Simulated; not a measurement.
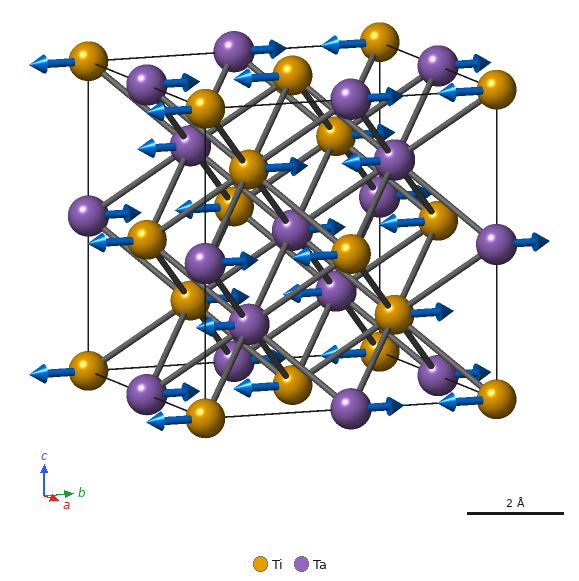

One vibrational mode of solid TaTi (a generated structure) at the zone centre. The blue arrows are the displacements of the atoms (eigenvector over the root of the mass), of arbitrary overall length and sign. A ball-and-stick model of the conventional cell (4 times the calculation's cell), seen slightly off an axis. Lengths and directions refer to the drawn axes.

Computed with an electronic-structure code, DFT PBE, scalar-relativistic, plane waves, PAW. Settings: plane-wave cutoff 420 eV; k-point mesh 14 × 14 × 14; occupations gaussian; smearing width 0.2 eV; no spin polarisation.

The frequencies depend somewhat on the k-mesh and the smearing.

What mode is this, and where does it lie in the spectrum?

This is the T₂g mode (triply degenerate; one member of the set is drawn) at 9.6 meV, the lowest optical level, Raman-active by symmetry. All motion is along b; atoms of one kind move against one another, with no net shift of any sublattice; the kinetic energy is shared as Ta 73 %, Ti 27 %.

Run time: the PBE phonon run behind this took 7.8 min (wall time) on one thread of Intel Xeon 6975P-C (Granite Rapids), with a peak memory of 2.5 GiB. Launch command: `dft run input.yaml --threads 1 --pin off --max-ram 2560MiB --backend cpu --events-out ev --progress --plain --runs-dir out`. The host was shared, and the program was a development build.
